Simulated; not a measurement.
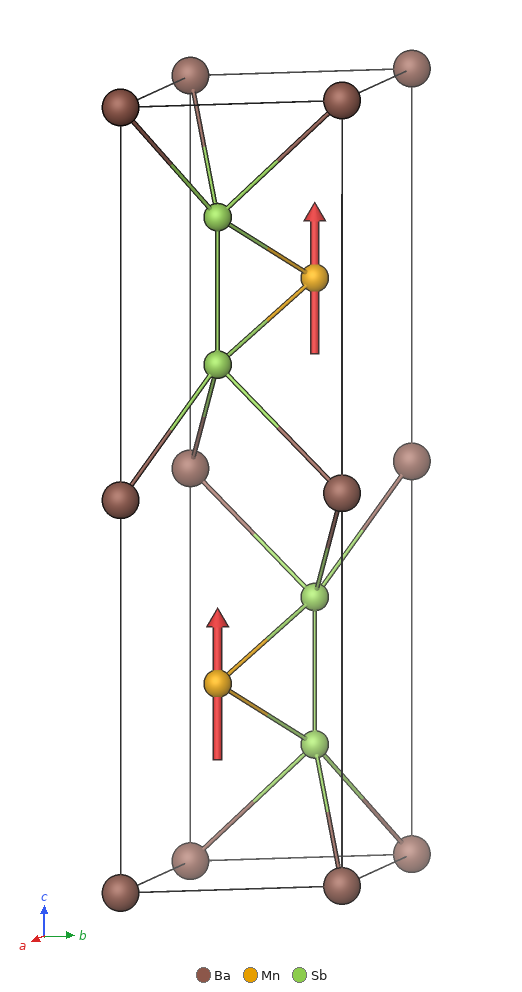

View slightly off an axis, drawn as a ball-and-stick model. One simulation cell is framed, with atoms on its boundary repeated. Arrows are the site magnetic moments above 0.25 μB; longer means larger, and red and blue are up and down (without spin-orbit coupling the axis itself is arbitrary).

This is the state reached for BaMnSb2. Calculation details: DFT PBE, scalar-relativistic, plane waves, PAW; a cutoff energy of 420 eV, a 12×12×4 k-point mesh, Gaussian smearing of 0.1 eV, collinear spins.

Q: Read the magnetic state from the picture.

A: Ferromagnetic (within this cell). Site moments: 2 Mn +3.6 μB. The net spin moment of the whole cell is 6.2 μB, including what lies between the atoms and on sites without an arrow.

It goes back to a textbook structure type filled with these elements (whether it is the usual form wasn't checked). The geometry was optimised with DFT PBE, scalar-relativistic, plane waves, PAW.

The PBE cell relaxation behind this (8 atoms in its input) needed 13 min of wall time on one thread of Arm Neoverse V1, with a peak memory of 1.5 GiB. The host was shared with other jobs. The program was a development build.
